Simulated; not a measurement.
In₁₆SbAs₁₅

The calculation's input:

```
crystal:
  lattice:
    - [-6.1137941741, -6.1137941741, 6.1137941741]
    - [6.1137941741, 6.1137941741, 6.1137941741]
    - [-6.1137941741, 6.1137941741, -6.1137941741]
  atoms:
    - { symbol: In, position: [0.0, -0.0125018117, 0.0] }
    - { symbol: In, position: [0.247943582, -0.0010065942, 0.7489934058] }
    - { symbol: In, position: [0.0, 0.25, 0.7374981883] }
    - { symbol: In, position: [0.5010498238, 0.002056418, 0.5010498238] }
    - { symbol: In, position: [0.2510065942, 0.25, 0.4989501762] }
    - { symbol: In, position: [0.0, 0.5010065942, 0.4989501762] }
    - { symbol: In, position: [0.7489934058, -0.0010065942, 0.247943582] }
    - { symbol: In, position: [0.4989501762, 0.25, 0.2510065942] }
    - { symbol: In, position: [0.2625018117, 0.5125018117, 0.2625018117] }
    - { symbol: In, position: [0.0, 0.7489501762, 0.2510065942] }
    - { symbol: In, position: [0.7374981883, 0.25, 0.0] }
    - { symbol: In, position: [0.4989501762, 0.5010065942, 0.0] }
    - { symbol: In, position: [0.2510065942, 0.7489501762, 0.0] }
    - { symbol: In, position: [0.7489934058, 0.497943582, 0.7489934058] }
    - { symbol: In, position: [0.5010498238, 0.7510498238, 0.752056418] }
    - { symbol: In, position: [0.752056418, 0.7510498238, 0.5010498238] }
    - { symbol: Sb, position: [0.0, 0.25, 0.0] }
    - { symbol: As, position: [0.2519989225, 0.25, 0.7482103957] }
    - { symbol: As, position: [0.0, 0.5019989225, 0.7482103957] }
    - { symbol: As, position: [0.5, 0.25, 0.5] }
    - { symbol: As, position: [0.2517896043, 0.5017896043, 0.5037885268] }
    - { symbol: As, position: [0.0, 0.75, 0.5] }
    - { symbol: As, position: [0.7482103957, 0.25, 0.2519989225] }
    - { symbol: As, position: [0.5037885268, 0.5017896043, 0.2517896043] }
    - { symbol: As, position: [0.2517896043, 0.7537885268, 0.2517896043] }
    - { symbol: As, position: [0.0, -0.0017896043, 0.2519989225] }
    - { symbol: As, position: [0.7482103957, 0.5019989225, 0.0] }
    - { symbol: As, position: [0.5, 0.75, 0.0] }
    - { symbol: As, position: [0.2519989225, -0.0017896043, 0.0] }
    - { symbol: As, position: [0.7480010775, 0.7462114732, 0.7480010775] }
    - { symbol: As, position: [0.4962114732, -0.0019989225, 0.7480010775] }
    - { symbol: As, position: [0.7480010775, -0.0019989225, 0.4962114732] }
basis:
  ecutwfc: 420
kpoints:
  mp_grid: { grid: [4, 4, 4] }
hamiltonian:
  xc: pbesol
scf:
  occupations: { method: gaussian, width: 0.1 }
output:
  forces: true
  stress: true
  eigenvalues: true
  write_density: true
  write_potential: true
  elf: true
  volumetric_format: npy
relax:
  adjacent_minimum: "off"
  f_tol: 0.005
  max_steps: 80
  cell: { stress_tol: 0.05 }
```

Command:

```sh
dft run input.yaml --threads 8 --pin off --max-ram 22528MiB --backend cpu --events-out ev --progress --plain --runs-dir out
```

Below, planes, directions and counts refer to the conventional cell (a = 12.23 Å, b = 12.23 Å, c = 12.23 Å, α = 90.00°, β = 90.00°, γ = 90.00°).

The fields are those of the relaxed geometry.

Space group I-43m; a generated structure, not necessarily the stable one.

These are results of DFT PBEsol, scalar-relativistic, plane waves, PAW, not measurements.

The density is the valence pseudo-density of a PAW calculation; it isn't the true density close to the nuclei.

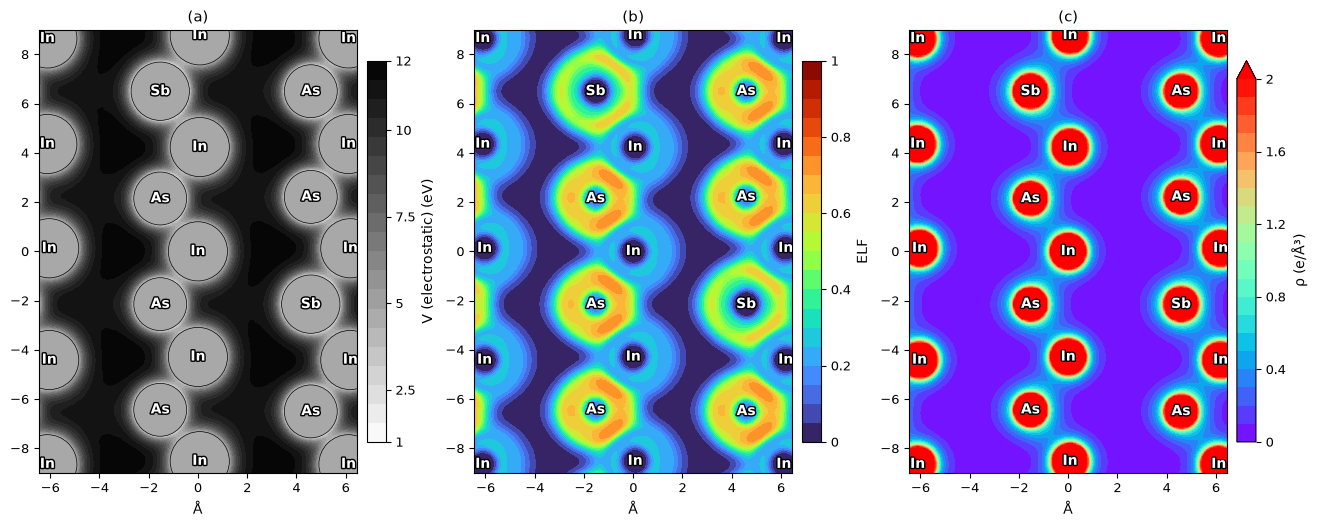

Figure 1. (a) electrostatic potential energy of an electron; (b) electron localisation function; (c) valence electron density on the (011̄) plane of the conventional cell. Grey discs cover the atomic cores in the potential map.

> What do the fields say about this system?

The plane passes through In, Sb and As nuclei. In–As (2.63 Å): ρ is about 0.41 e/Å³ halfway; the ELF peaks at about 0.75 between the atoms. In–Sb (2.78 Å): ρ at the midpoint is about 0.38 e/Å³; the ELF peaks at about 0.65 between the atoms. Between the atoms the lowest density in this plane is 0.01 e/Å³. Outside the cores the potential energy rises away from the atoms and is highest about 2.4 Å from the nearest atoms; its zero is arbitrary.

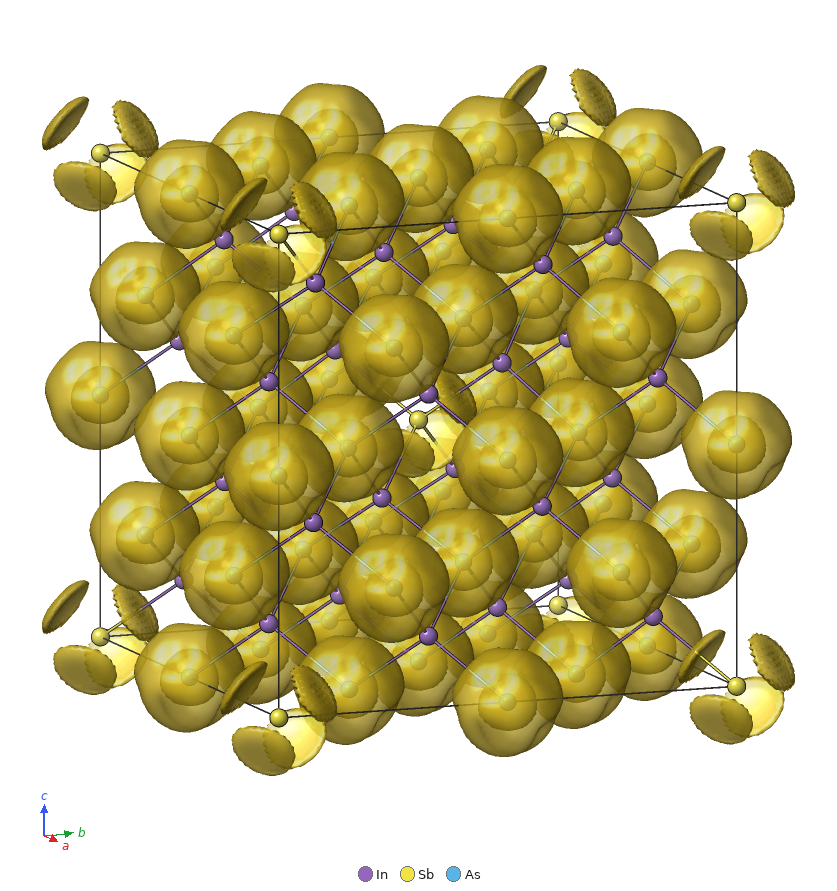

Figure 2. Isosurface of the electron localisation function at 0.6 (yellow), seen slightly off an axis. Core shells and regions of very low density are left out. Sticks mark near contacts.

> Where are the electrons localised?

The surface consists of eight regions between bonded In–Sb atoms and 30 regions wrapped around As (the valence shell of each), counted in one cell of 64 atoms. Any copies at cell faces, edges or corners count once.

> Does the calculation give a band gap?

It has no gap at the Fermi level at this level of theory.

A run of the PBEsol cell relaxation behind this (32 atoms in its input) took 3.2 min on 8 threads of Arm Neoverse V2, with a peak memory of 6.9 GiB. The host was shared, so the time is rough. The program was a development build.
